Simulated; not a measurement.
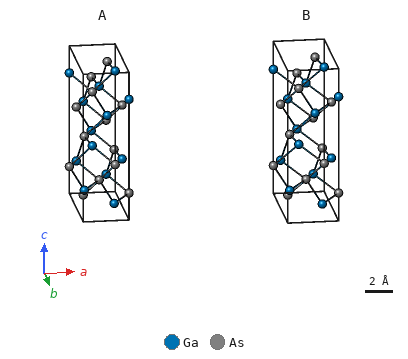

Two geometries of a crystal of GaAs (a generated structure, set up in Fdd2) (coarse preliminary run), drawn at one scale. One is the start of a relaxation, the other its converged end. A ball-and-stick model of the conventional cell (4 times the calculation's cell), seen from a free direction. Lengths and directions refer to the drawn axes.

Method: DFT PBE, scalar-relativistic, plane waves, PAW. Set-up: plane-wave cutoff 420 eV; k-point mesh 6 × 6 × 6; occupations gaussian; smearing width 0.1 eV; no spin polarisation; cell and atoms relaxed; force threshold 0.04 eV/Å; at most 70 steps.

### Which of the two is the end point?

Structure B is the relaxed one. The largest moves relative to the cell, 0.015 Å, are those of Ga and As atoms. Largest moves by element: Ga 0.015 Å, As 0.015 Å. Cell: a 3.493 → 3.876 Å (+11.0 %), b 7.238 → 7.534 Å (+4.1 %), c 11.672 → 12.037 Å (+3.1 %). Volume +19.1 %. Among the contacts that change: As–Ga 2.350 → 2.508 Å, As–Ga 2.418 → 2.549 Å. Bond angles that change, for instance: As–Ga–As 96.0° → 101.2°, Ga–As–Ga 96.0° → 101.2°, As–Ga–As 96.0° → 93.4°. The space group stays Fdd2 (No. 43). After 4 accepted moves (6 points after the start) the energy has fallen by 0.755 eV per cell of the calculation. The largest force component goes from 0.46 to 0.0031 eV/Å. The pressure goes from 17.08 to 0.03 GPa. At 2 points the geometry stayed and the basis and grid were re-selected for the new cell (energy shift of 8.1 meV per cell of the calculation at most each time). The run took 65 s on 1 thread of Intel(R) Xeon(R) Platinum 8488C (Sapphire Rapids), on a shared host, peak memory 0.48 GiB.
